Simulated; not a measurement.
# Two runs on MnPd₂

System: MnPd₂ (P4₂/mnm, 6 atoms in the cell).
Method of the first run: DFT with HSE06, PAW plane waves, spin-polarised.

The structure is a generated one, with these elements put on the sites of a known structure type; it need not be a known phase. Text and figures count atoms from 1; the logs count them from 0 in places.

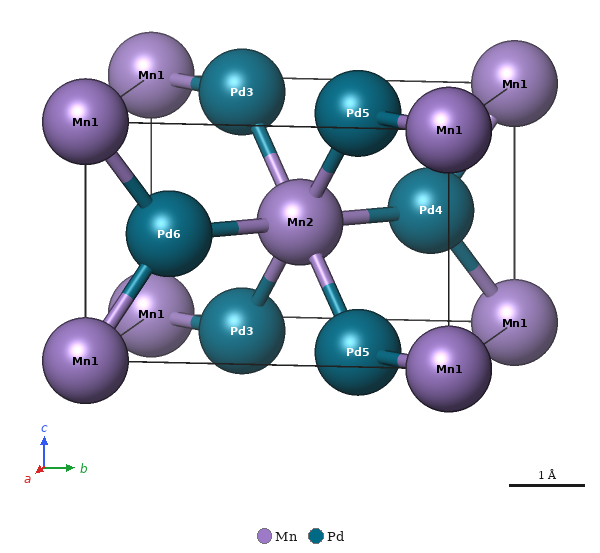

Figure 1. The structure as given in the input (ball-and-stick view of the cell of the calculation, seen slightly off an axis; atoms are numbered from 1 in the order of the input). Near neighbours in the crystal (not all of them lie inside the picture): Mn has 6 Pd at 2.11 to 2.13 Å; Pd has 3 Mn at 2.11 to 2.13 Å.

## The input, the first run
```yaml
crystal:
  lattice:
    - [4.93652049, 0.0, 0.0]
    - [0.0, 4.93652049, 0.0]
    - [0.0, 0.0, 3.22103122]
  atoms:
    - { symbol: Mn, position: [0.0, 0.0, 0.0], spin: 3.53 }
    - { symbol: Mn, position: [0.5, 0.5, 0.5], spin: 3.53 }
    - { symbol: Pd, position: [0.305, 0.305, 0.0], spin: 0.36 }
    - { symbol: Pd, position: [0.195, 0.805, 0.5], spin: 0.36 }
    - { symbol: Pd, position: [0.695, 0.695, 0.0], spin: 0.36 }
    - { symbol: Pd, position: [0.805, 0.195, 0.5], spin: 0.36 }
kpoints:
  mp_grid: { grid: [4, 4, 6], shift: [0, 0, 0] }
magnetization:
  spin_polarized: true
scf:
  occupations: { method: fermi_dirac }
hamiltonian:
  pseudopotentials: { kind: paw }
  xc: hse06
basis:
  ecutwfc: 420
  fft_grid_basis: typed
output:
  forces: true
  stress: true
  eigenvalues: true
  bader: true
  populations: true
  elf: true
  write_potential: true
  volumetric_format: npy
  dos:
    e_range: [-12, 8]
    de: 0.05
    projected: { site_lists: { Mn: [Mn], Pd: [Pd] } }
```

Hardware: 2 threads of an x86-64 CPU, shared host.

## Output, shortened to warnings, some set-up lines, iterations and results (the first run)
```
Warning: output.stress: scf.convergence.dr2_threshold = 1e-7 eV (the SCF's general default) is looser than the 6e-10 eV advised for a printed stress (1e-10 eV for each atom of the cell: 6). What an SCF threshold leaves in a stress goes as its square root, and in the free energy as the threshold itself, and one threshold admits the most on a small cell: of the crystals measured, under no hybrid …
Warning: output.stress: scf.exx.energy_threshold = 1e-6 eV is looser than the 6e-8 eV advised for a stress under a hybrid functional (1e-8 eV for each atom of the cell: 6). Every SCF of the exchange loop can meet its threshold on dr2 while the loop round them stops early: no threshold on dr2 bounds what that leaves in the stress. Set scf.exx.energy_threshold to 6e-8 eV or tighter. The threshold …
Basis set: ecut = 420 eV, 1559 PW (Γ), exchange–correlation on 72×72×48 points (8 copies of the dense FFT grid, shifted against one another)
Symmetry: 16 space group operations
k-points: 24 of 96
Initial density: superposition of atomic densities (chi_scale 0.1, normalization cell, long waves kept (reshape's long-wave potential 0.00 eV rms))
[...]
SCF iter   1: F=—  HF=-35707.740931 eV  |F-HF|=—  |Δ(HF+E_count)|=         —  Δρ=4.13e-1 (↑1.89e-1 ↓4.13e-1)  dr2=3.10e2  dr2_m=1.51e1  M=3.488 μB ∫|m|=3.498 μB  β_m=0.30  …
SCF iter   2: F=—  HF=-35681.267833 eV  |F-HF|=—  |Δ(HF+E_count)|=    2.65e1  Δρ=1.72e-1 (↑1.72e-1 ↓6.87e-2)  dr2=2.56e1  dr2_m=2.55e0  M=4.281 μB ∫|m|=4.305 μB  β_m=0.30  …
SCF iter   3: F=—  HF=-35677.668321 eV  |F-HF|=—  |Δ(HF+E_count)|=    3.60e0  Δρ=6.47e-2 (↑6.47e-2 ↓3.55e-2)  dr2=3.30e0  dr2_m=7.94e-1  M=4.622 μB ∫|m|=4.635 μB  β_m=0.30  …
SCF iter   4: F=—  HF=-35677.026790 eV  |F-HF|=—  |Δ(HF+E_count)|=   6.42e-1  Δρ=2.84e-2 (↑1.62e-2 ↓2.84e-2)  dr2=1.07e0  dr2_m=1.61e-1  M=4.846 μB ∫|m|=4.865 μB  β_m=1.00  …
SCF iter   5: F=—  HF=-35677.184784 eV  |F-HF|=—  |Δ(HF+E_count)|=   1.58e-1  Δρ=3.02e-2 (↑3.02e-2 ↓2.39e-2)  dr2=1.78e0  dr2_m=2.58e-2  M=4.527 μB ∫|m|=4.591 μB  β_m=0.30  …
[... 40 lines ...]
SCF iter   3: F=—  HF=-35685.536880 eV  |F-HF|=—  |Δ(HF+E_count)|=   2.46e-8  Δρ=1.30e-5 (↑1.30e-5 ↓3.60e-6)  dr2=4.42e-8  dr2_m=4.35e-8  M=9.554 μB ∫|m|=9.603 μB  β_m=0.65  …
SCF iter   4: F=—  HF=-35685.536880 eV  |F-HF|=—  |Δ(HF+E_count)|=   6.53e-9  Δρ=1.96e-6 (↑1.96e-6 ↓1.01e-6)  dr2=1.05e-9  dr2_m=1.17e-9  M=9.554 μB ∫|m|=9.603 μB  β_m=0.66  …
SCF iter   5: F=—  HF=-35685.536880 eV  |F-HF|=—  |Δ(HF+E_count)|=  5.31e-10  Δρ=5.98e-7 (↑5.98e-7 ↓4.69e-7)  dr2=1.57e-10  dr2_m=1.31e-10  M=9.554 μB ∫|m|=9.603 μB  β_m=0.83 …
SCF iter   6: F=-35685.536880 eV  HF=-35685.536880 eV  |F-HF|=8.00e-11  |Δ(HF+E_count)|=  1.09e-10  Δρ=1.76e-7 (↑1.21e-7 ↓1.76e-7)  dr2=7.40e-11  dr2_m=1.02e-12  M=9.554 μB …
SCF 5 converged in 6 iterations: F = -35685.536880 eV  dr2 = 7.40e-11
  Residual-converged pass: ⟨swp⟩=3.0  Hψ=7009  notcnv=0  max |occ|·‖R‖ = 3.4e-7 eV (tolerance 3.5e-7 eV)  dr2=7.38e-11  dr2_m=1.13e-12  dr2_onsite=3.73e-12  max |Δocc| = 1.6e-12
hybrid outer 4: dexx = +2.688e-7 eV, tail = 1.17e-8 eV, Δε = 1.37e-3 eV (about 9.04e-5 eV left of the loop's levels), ΔF = 8.32e-7 eV/Å (tail 1.16e-4)
this state was not tested for a lower state beside it, because the functional holds exact exchange (a hybrid, or Hartree-Fock), whose exchange loop this test does not read (fock_operator); the stability check (scf.self_checks: high) cannot read this state: a pseudopotential is PAW: the check reads …
hybrid SCF converged: 4 outer / 25 inner (+20 warm-up), last move |dexx| = 2.69e-7 eV, tail = 1.17e-8 eV
Magnetization: 9.5544 μB (55.7772 up, 46.2228 down)
Absolute magnetization: 9.6029 μB (∫|ρ↑−ρ↓|, with the PAW one-centre terms)
Spin contamination: 0.1715 ħ² per cell (⟨S²⟩ above its minimum at these occupations)
Per-site moments (μB) at R_I (Å): [(3.530329738919456, 0.8698803303289032), (3.530329738919453, 0.8698803303289032), (0.3594694912687383, 0.8698803303289034), (0.35946949126873845, 0.8698803303289032), (0.3594694912687384, 0.8698803303289032), (0.3594694912687383, 0.8698803303289032)]
Free energy (F): -35685.536880 eV
Frozen-core exchange: fock
Harris-Foulkes:  -35685.536880 eV  (|F-HF|=8.00e-11)
Internal energy: -35685.490992 eV  (E = F + TS)
E sigma→0 (E₀):  -35685.513936 eV
Entropy (-TS):   -0.045888 eV (-7.648 meV/atom)
Fermi energy:    21.267123 eV
--- Per-component energies (eV) ---
  E_band       = -1078.638573
  E_kinetic    = 2730.929379
  E_local      = -11649.351336  (includes V_loc(G=0)·N_el)
  E_nonlocal   = 1389.291435
  E_hartree    = 4921.264857
  E_xc         = -734.380741
  E_vxc        = -918.914536  (∫ρ·V_xc dr)
  E_exx        = -421.601416  (= α·E_x^exact, valence–valence)
  E_paw        = -17398.551539  (= ΣΔE_a)
  E_vpaw       = -1629.921400  (= ΣTr[D̂ρ^β])
  E_aug_tail   = 0.000846  (compensation charges beyond the density's cutoff)
  E_ewald      = -14520.475596
  E_core_change = -2.616882  (= ΣΔE_core)
  E_smearing   = -0.045888  (= −TS)
  E_closure    = 0.000000  (closes the sum)
  Σ components = -35685.536880   (vs F -35685.536880, Δ=0.00e0)
--- Forces (eV/Å), atoms counted from 1 ---
  atom   1  Mn     0.00000000    -0.00000000     0.00000000
  atom   2  Mn     0.00000000     0.00000000     0.00000000
  atom   3  Pd    -1.95610157    -1.95610157     0.00000000
  atom   4  Pd     1.95610157    -1.95610157     0.00000000
  atom   5  Pd     1.95610157     1.95610157     0.00000000
  atom   6  Pd    -1.95610157     1.95610157     0.00000000
  max |Σ_I F_I| component: 4.44e-16 eV/Å
[...]
```

For the second run the input was changed thus:
```diff
-    - { symbol: Mn, position: [0.0, 0.0, 0.0], spin: 3.53 }
-    - { symbol: Mn, position: [0.5, 0.5, 0.5], spin: 3.53 }
-    - { symbol: Pd, position: [0.305, 0.305, 0.0], spin: 0.36 }
-    - { symbol: Pd, position: [0.195, 0.805, 0.5], spin: 0.36 }
-    - { symbol: Pd, position: [0.695, 0.695, 0.0], spin: 0.36 }
-    - { symbol: Pd, position: [0.805, 0.195, 0.5], spin: 0.36 }
+    - { symbol: Mn, position: [0.0, 0.0, 0.0], spin: 3.43 }
+    - { symbol: Mn, position: [0.5, 0.5, 0.5], spin: -3.43 }
+    - { symbol: Pd, position: [0.305, 0.305, 0.0] }
+    - { symbol: Pd, position: [0.195, 0.805, 0.5] }
+    - { symbol: Pd, position: [0.695, 0.695, 0.0] }
+    - { symbol: Pd, position: [0.805, 0.195, 0.5] }
```

What does this change do to the results?

With the same functional and potentials, the second run lies 113.8 meV per atom lower. The net moment of the cell goes from 9.55 to 0.00 μB. The pressure goes from 103.82 to 99.27 GPa. The largest force goes from 2.766 to 2.989 eV/Å. The SCF takes 46 iterations against 45. The irreducible k-points go from 24 to 28.

## Output, shortened to warnings, some set-up lines, iterations and results (the second run)
```
Warning: output.stress: scf.convergence.dr2_threshold = 1e-7 eV (the SCF's general default) is looser than the 6e-10 eV advised for a printed stress (1e-10 eV for each atom of the cell: 6). What an SCF threshold leaves in a stress goes as its square root, and in the free energy as the threshold itself, and one threshold admits the most on a small cell: of the crystals measured, under no hybrid …
Warning: output.stress: scf.exx.energy_threshold = 1e-6 eV is looser than the 6e-8 eV advised for a stress under a hybrid functional (1e-8 eV for each atom of the cell: 6). Every SCF of the exchange loop can meet its threshold on dr2 while the loop round them stops early: no threshold on dr2 bounds what that leaves in the stress. Set scf.exx.energy_threshold to 6e-8 eV or tighter. The threshold …
Basis set: ecut = 420 eV, 1559 PW (Γ), exchange–correlation on 72×72×48 points (8 copies of the dense FFT grid, shifted against one another)
Symmetry: 8 space group operations
k-points: 28 of 96
Initial density: superposition of atomic densities (chi_scale 0.1, normalization cell, long waves kept (reshape's long-wave potential 0.00 eV rms))
[...]
SCF iter   1: F=—  HF=-35708.008346 eV  |F-HF|=—  |Δ(HF+E_count)|=         —  Δρ=3.24e-1 (↑3.24e-1 ↓3.24e-1)  dr2=3.15e2  dr2_m=1.53e1  M=-0.000 μB ∫|m|=1.961 μB  β_m=0.30  …
SCF iter   2: F=—  HF=-35681.845669 eV  |F-HF|=—  |Δ(HF+E_count)|=    2.62e1  Δρ=1.27e-1 (↑1.27e-1 ↓1.27e-1)  dr2=2.60e1  dr2_m=1.69e0  M=0.000 μB ∫|m|=3.958 μB  β_m=0.30  …
SCF iter   3: F=—  HF=-35678.067589 eV  |F-HF|=—  |Δ(HF+E_count)|=    3.78e0  Δρ=4.41e-2 (↑4.41e-2 ↓4.41e-2)  dr2=3.11e0  dr2_m=2.27e-1  M=-0.000 μB ∫|m|=4.471 μB  β_m=1.00  …
SCF iter   4: F=—  HF=-35677.533895 eV  |F-HF|=—  |Δ(HF+E_count)|=   5.34e-1  Δρ=2.36e-2 (↑2.36e-2 ↓2.36e-2)  dr2=1.21e0  dr2_m=1.56e-1  M=0.000 μB ∫|m|=4.928 μB  β_m=1.00  …
SCF iter   5: F=—  HF=-35677.568854 eV  |F-HF|=—  |Δ(HF+E_count)|=   3.50e-2  Δρ=2.69e-2 (↑2.69e-2 ↓2.67e-2)  dr2=1.82e0  dr2_m=8.32e-3  M=-0.004 μB ∫|m|=4.926 μB  β_m=1.00  …
[... 40 lines ...]
SCF iter   4: F=—  HF=-35686.219539 eV  |F-HF|=—  |Δ(HF+E_count)|=   3.46e-8  Δρ=5.70e-6 (↑4.86e-6 ↓5.70e-6)  dr2=8.54e-9  dr2_m=1.63e-8  M=-0.000 μB ∫|m|=8.297 μB  β_m=0.72  …
SCF iter   5: F=—  HF=-35686.219539 eV  |F-HF|=—  |Δ(HF+E_count)|=   8.40e-9  Δρ=2.90e-6 (↑2.90e-6 ↓2.35e-6)  dr2=2.81e-9  dr2_m=3.94e-9  M=-0.000 μB ∫|m|=8.297 μB  β_m=0.79  …
SCF iter   6: F=—  HF=-35686.219539 eV  |F-HF|=—  |Δ(HF+E_count)|=  6.18e-10  Δρ=8.39e-7 (↑6.44e-7 ↓8.39e-7)  dr2=7.01e-10  dr2_m=1.97e-10  M=-0.000 μB ∫|m|=8.297 μB  …
SCF iter   7: F=-35686.219539 eV  HF=-35686.219539 eV  |F-HF|=1.67e-10  |Δ(HF+E_count)|=    0.00e0  Δρ=3.82e-7 (↑3.82e-7 ↓3.03e-7)  dr2=1.88e-10  dr2_m=2.50e-11  M=-0.000 μB …
SCF 4 converged in 7 iterations: F = -35686.219539 eV  dr2 = 1.88e-10
  Residual-converged pass: ⟨swp⟩=3.0  Hψ=7493  notcnv=0  max |occ|·‖R‖ = 3.8e-7 eV (tolerance 3.8e-7 eV)  dr2=1.89e-10  dr2_m=2.55e-11  dr2_onsite=7.65e-11  max |Δocc| = 2.6e-13
hybrid outer 3: dexx = +1.625e-6 eV, tail = 3.43e-8 eV, Δε = 2.51e-3 eV (about 1.31e-4 eV left of the loop's levels), ΔF = 8.62e-5 eV/Å (tail 1.83e-4)
this state was not tested for a lower state beside it, because the functional holds exact exchange (a hybrid, or Hartree-Fock), whose exchange loop this test does not read (fock_operator); the stability check (scf.self_checks: high) cannot read this state: a pseudopotential is PAW: the check reads …
hybrid SCF converged: 3 outer / 24 inner (+22 warm-up), last move |dexx| = 1.63e-6 eV, tail = 3.43e-8 eV
Magnetization: -0.0000 μB (51.0000 up, 51.0000 down)
Absolute magnetization: 8.3425 μB (∫|ρ↑−ρ↓|, with the PAW one-centre terms)
Spin contamination: 4.5242 ħ² per cell (⟨S²⟩ above its minimum at these occupations)
Per-site moments (μB) at R_I (Å): [(3.432308544476278, 0.8698803303289032), (-3.432310778888123, 0.8698803303289032), (-0.10816524541407282, 0.8698803303289034), (0.10816446106487736, 0.8698803303289032), (-0.10816524541407256, 0.8698803303289032), (0.10816446106487695, 0.8698803303289032)]
Free energy (F): -35686.219539 eV
Frozen-core exchange: fock
Harris-Foulkes:  -35686.219539 eV  (|F-HF|=1.67e-10)
Internal energy: -35686.170104 eV  (E = F + TS)
E sigma→0 (E₀):  -35686.194822 eV
Entropy (-TS):   -0.049435 eV (-8.239 meV/atom)
Fermi energy:    21.099567 eV
--- Per-component energies (eV) ---
  E_band       = -1079.419625
  E_kinetic    = 2731.969001
  E_local      = -11649.114195  (includes V_loc(G=0)·N_el)
  E_nonlocal   = 1386.884842
  E_hartree    = 4921.260014
  E_xc         = -734.606647
  E_vxc        = -919.191174  (∫ρ·V_xc dr)
  E_exx        = -421.140655  (= α·E_x^exact, valence–valence)
  E_paw        = -17398.330831  (= ΣΔE_a)
  E_vpaw       = -1630.208590  (= ΣTr[D̂ρ^β])
  E_aug_tail   = 0.000846  (compensation charges beyond the density's cutoff)
  E_ewald      = -14520.475596
  E_core_change = -2.616882  (= ΣΔE_core)
  E_smearing   = -0.049435  (= −TS)
  E_closure    = -0.000000  (closes the sum)
  Σ components = -35686.219539   (vs F -35686.219539, Δ=0.00e0)
--- Forces (eV/Å), atoms counted from 1 ---
  atom   1  Mn    -0.00000000    -0.00000000     0.00000000
  atom   2  Mn     0.00000000     0.00000000     0.00000000
  atom   3  Pd    -2.11364139    -2.11364139     0.00000000
  atom   4  Pd     2.11364198    -2.11364198     0.00000000
  atom   5  Pd     2.11364139     2.11364139     0.00000000
  atom   6  Pd    -2.11364198     2.11364198     0.00000000
  max |Σ_I F_I| component: 4.44e-16 eV/Å
[...]
```

## The two runs side by side

```csv
quantity,the first run,the second run
outcome,converged,converged
free energy per atom (eV),−5947.5895,−5947.7033
"energy per atom, smearing taken to zero (eV)",−5947.5857,−5947.6991
net moment of the cell (μB),9.55,0.00
absolute moment of the cell (μB),9.60,8.34
pressure (GPa),103.82,99.27
largest force (eV/Å),2.766,2.989
SCF iterations,45,46
irreducible k-points,24,28
plane waves at Γ,1559,1559
wall time (shared host),4.3 min,4.3 min
```

For both runs: Warnings: no lower state was ruled out; the exchange loop's threshold is looser than advised for the stress; the SCF threshold is looser than advised for the printed stress. For the first run: This electronic state lies 114 meV per atom above the lowest one found. The cell is under a pressure of 104 GPa at this level, so it is not at its volume of zero pressure. For the second run: The cell is under a pressure of 99 GPa at this level, so it is not at its volume of zero pressure.
